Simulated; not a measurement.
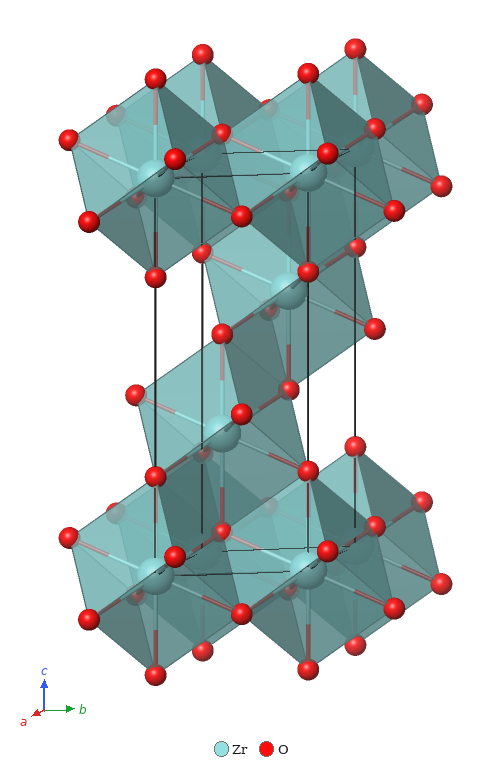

An orthographic polyhedral view of the structure, slightly off an axis. The edges of the conventional unit cell are marked. Some neighbours outside the box are added.

ZrO$_{2}$, space group R-3m (No. 166), a = 3.599 Å, b = 3.599 Å, c = 9.285 Å, α = 90.00°, β = 90.00°, γ = 120.00°. The initial geometry was a structure type filled with these elements by a generator (whether the compound takes this form wasn't checked). The cell was then strained or its atoms displaced on purpose. A calculation with the program used it as input.

This one geometry was computed with an electronic-structure code (DFT, plane waves, PAW) at three levels of theory: r2SCAN, HSE06 and PBE. It was relaxed with r2SCAN and then strained.

Which level gives the highest pressure at this volume, and what does that say about its equilibrium volume?

Answer. Highest: PBE (-7.5 GPa), which points to the largest equilibrium volume. Lowest, with the smallest volume: HSE06 (-14.2 GPa). Levels within 0.5 GPa of each other can't be told apart.

How does the band gap change with the level of theory?

Answer. PBE: a gap of 3.23 eV, indirect; r2SCAN: a gap of 3.74 eV, indirect; HSE06: a gap of 4.82 eV, indirect.

Collect the results in a table.

Answer.
| level | cutoff (eV) | k-mesh of the run's cell | gap (eV) | pressure (GPa) |
| --- | --- | --- | --- | --- |
| r2SCAN | 500 | 8×8×8 | 3.74 | -11.6 |
| HSE06 | 420 | 6×6×6 | 4.82 | -14.2 |
| PBE | 420 | 8×8×8 | 3.23 | -7.5 |

Gaps are taken on the k-mesh, the band path or extra points of each run.

Wall-clock times with 3 atoms in the input: PBE single point, 0.81 s; r2SCAN single point, 1.5 s; HSE06 single point, 20 s. They ran on 4 threads (processor not recorded). Launch command: `dft run input.yaml --threads 4 --pin off --max-ram 3686MiB --backend cpu --events-out ev --progress --plain --runs-dir out`. This isn't a like-for-like benchmark. The program was a development build.
